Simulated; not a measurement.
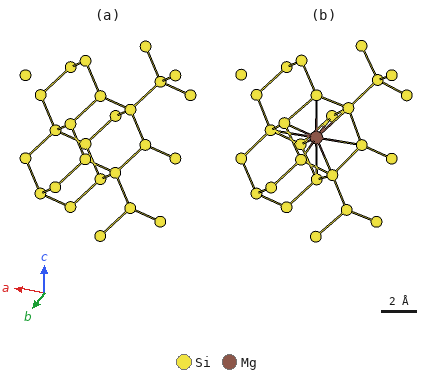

Left: perfect Si. Right: the same region with one point defect, after relaxing the atoms in a supercell of 64 sites. The picture is a ball-and-stick view of the atoms within 6.0 Å of one point, in a slice 5.0 Å thick across the line of sight, seen from a free direction.

Computed with DFT, PBEsol, PAW, plane waves. (plane-wave cutoff 420 eV; k-point mesh 1 × 1 × 1; mesh shifted by (0.25, 0.25, 0.25); no spin polarisation) Fermi-Dirac smearing of 0.01 eV. The axes drawn are those of the host's conventional cell.

### Which defect is it?

An extra magnesium atom is put between the host's atoms (an interstitial).

The charge state of the cell is 0.

### How does the lattice respond?

The Mg atom starts at a place that has, in the undisturbed host, about 10 Si at 2.35 to 2.72 Å around it and ends with 10 Si at 2.50 to 2.77 Å. Of the host's atoms, a silicon atom moves furthest from its site, by 0.16 Å.

Cost: the PBEsol relaxation behind this (65 atoms in its input) took 6.4 s on one NVIDIA GB300 GPU, with 8 threads of Arm Neoverse V2. The machine was shared, so the time is rough. The program was a development build.
